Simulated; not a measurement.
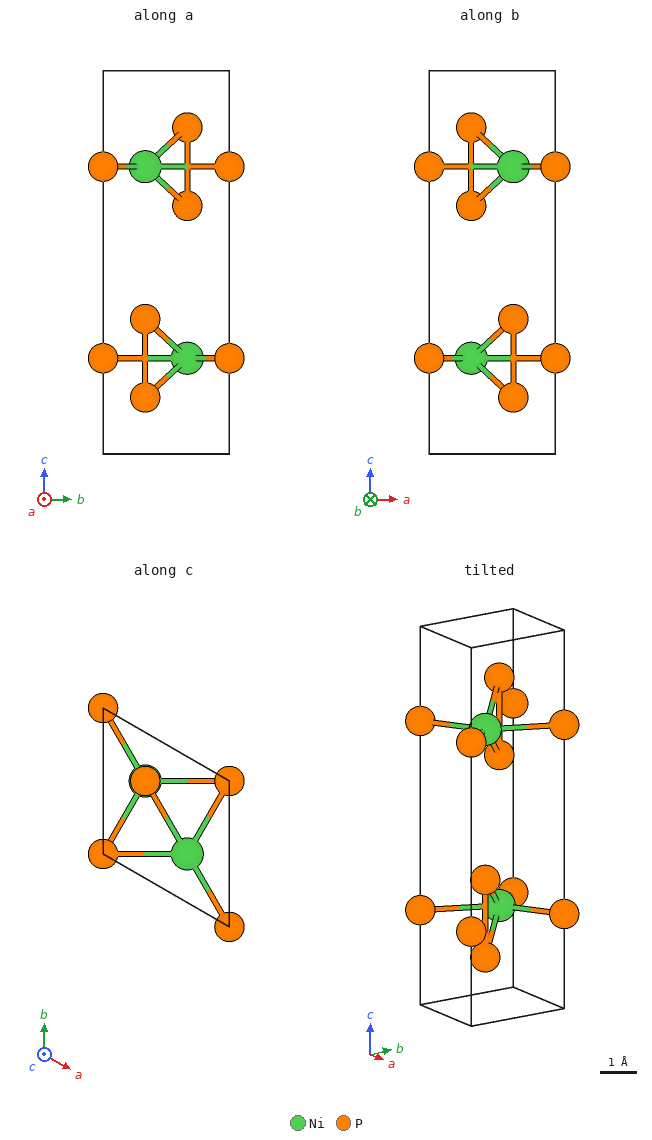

Drawn in the ball-and-stick manner and seen along the a axis, along the b axis, along the c axis and slightly off an axis. The parallelepiped is the conventional unit cell.

Lattice parameters: a = 4.066 Å, b = 4.066 Å, c = 10.677 Å, α = 90.00°, β = 90.00°, γ = 120.00°. Put a along x and b in the xy plane.

Q: Reconstruct the structure as a POSCAR file, with free fractional coordinates to two decimals.

A:
```
Ni P
1.0
     4.066    0.000    0.000
    -2.033    3.521    0.000
     0.000    0.000   10.677
Ni P
2 6
Direct
  0.3333 0.6667 0.25
  0.6667 0.3333 0.75
  0.00 0.00 0.25
  0.00 0.00 0.75
  0.3333 0.6667 0.65
  0.6667 0.3333 0.15
  0.3333 0.6667 0.85
  0.6667 0.3333 0.35
```

The starting point was a structure type filled with these elements by a generator (whether the compound takes this form wasn't checked). A relaxation with the program, DFT PBE, scalar-relativistic, plane waves, PAW gave the geometry drawn.

Run time: the PBE cell relaxation behind this (8 atoms in its input) took 2.8 min on one thread of Arm Neoverse V1, with a peak memory of 0.56 GiB. The host was shared, so the time is rough. The program was a development build.
